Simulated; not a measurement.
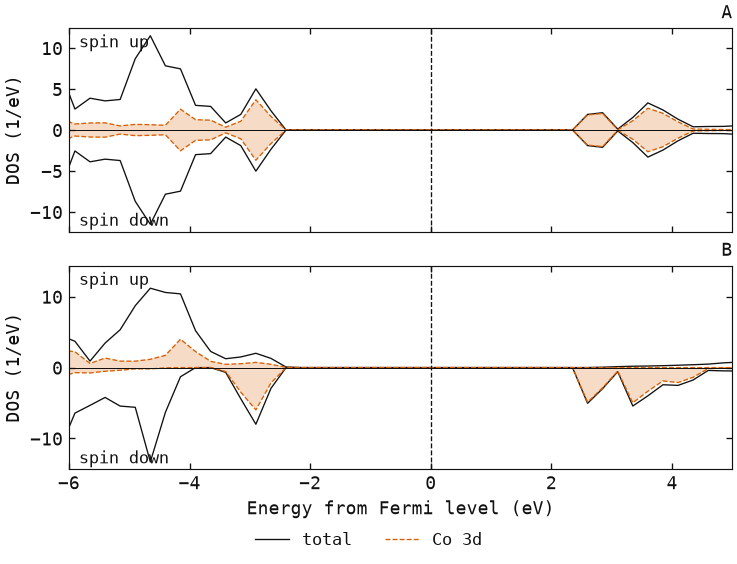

Spin-resolved densities of states of KCoF3, space group Pm-3m, 10 atoms in the cell, in two magnetic states on the same cell (spin down negative; each from its own Fermi level). Computed with an electronic-structure code: DFT with r2SCAN, PAW plane waves, Ueff = 4.06 eV on Co d, spin-polarised, 4×4×6 k mesh, 500 eV cutoff, Fermi-Dirac smearing of 0.1 eV.

**Which panel is which state: antiferromagnetic and ferromagnetic?**

A is antiferromagnetic (net moment 0.0 μB, local moments 5.9 μB in all, gap 5.19 eV); B is ferromagnetic (net moment 6.0 μB, local moments 6.0 μB in all, gap 4.92 eV). Unequal spin channels mark a net moment; equal ones mean that moments cancel or are absent.

**Which of these states is lowest in energy?**

The two lowest lie within 4 meV an atom, the antiferromagnetic one lower, which is too close to call at this level.

The structure was built from a prototype or by substitution, so it need not be a known phase.

Of two timed runs behind this (inputs of 10 atoms), the shorter took 1.9 min of wall time and the longer 2.6 min, on 2 threads (processor not recorded). The program was a development build.
